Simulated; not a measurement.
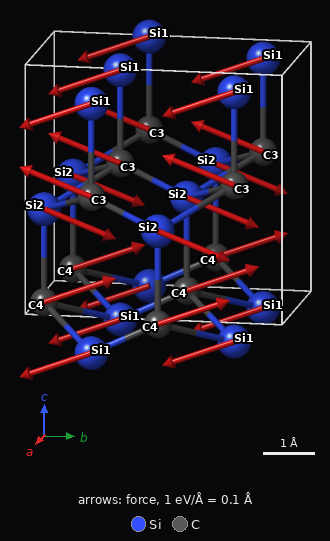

Starting geometry of crystalline SiC (a generated structure, set up in Cmc2_1) (coarse preliminary run) with the computed forces as red arrows. A ball-and-stick model of the conventional cell (2 times the calculation's cell), repeated 2 × 1 × 1 with one cell outlined, seen slightly off an axis. Lengths and directions refer to the drawn axes.

Computed with an electronic-structure code, DFT PBE, scalar-relativistic, plane waves, PAW.

Input file:
```yaml
crystal:
  lattice:
    - [1.55872797, -2.60367911, 0.0]
    - [1.55872797, 2.60367911, 0.0]
    - [0.0, 0.0, 5.09406677]
  atoms:
    - { symbol: Si, position: [0.37045936, 0.62954064, 0.00566457] }
    - { symbol: Si, position: [0.62954064, 0.37045936, 0.50566457] }
    - { symbol: C, position: [0.37048673, 0.62951327, 0.37933542] }
    - { symbol: C, position: [0.62951327, 0.37048673, 0.87933542] }
basis:
  ecutwfc: 420
kpoints:
  mp_grid: { grid: [6, 6, 4] }
hamiltonian:
  xc: pbe
scf:
  occupations: { method: gaussian, width: 0.1 }
  lower_state_search: "off"
output:
  forces: true
  stress: true
  eigenvalues: true
relax:
  adjacent_minimum: "off"
  f_tol: 0.04
  max_steps: 70
  cell: { stress_tol: 0.4 }
```

Launched with:
```bash
dft run input.yaml --threads 1 --pin off --max-ram 2560MiB --backend cpu --events-out ev --progress --plain --runs-dir out
```

**Is this structure relaxed? If not, where do the atoms go?**

It isn't relaxed: the largest force vector, on C atoms, is 15.69 eV/Å. The atoms end up moving mostly along the starting forces (cosine between the two patterns 0.93). The energy falls by 4.783 eV per cell of the calculation in 4 accepted moves (5 points after the start). Largest force component: 15 eV/Å at the start, 0.0014 eV/Å at the end. Pressure: 41.95 GPa at the start and 0.12 GPa at the end. The SCF was repeated once at an unchanged geometry on a basis and grid sized afresh for the cell, which shifted the energy by 1.7 meV per cell of the calculation at most. The largest moves relative to the cell, 0.20 Å, are those of Si1, Si2, C3 and C4. C4 goes along +b. Largest moves by element: C 0.20 Å, Si 0.20 Å. The drawn cell changes as follows: a 3.117 → 3.092 Å (−0.8 %), b 5.207 → 5.354 Å (+2.8 %), c 5.094 → 5.073 Å (−0.4 %); the volume changes by +1.6 %. Some distances before and after: Si1–C4 1.495 → 1.892 Å, Si1–C4 (another image) 2.102 → 1.893 Å. Among the angles between lasting bonds that change: C4–Si1–C4 95.7° → 109.5°, Si2–C3–Si2 95.7° → 109.5°, Si1–C3–Si2 115.5° → 109.4°. The space group (tolerance 0.01 Å) goes from Cmc2_1 (No. 36) to P6_3mc (No. 186). Cost: 14 s on 1 thread of AMD EPYC 7R43 64-Core Processor (Zen 3) (shared host), peak memory 0.38 GiB.
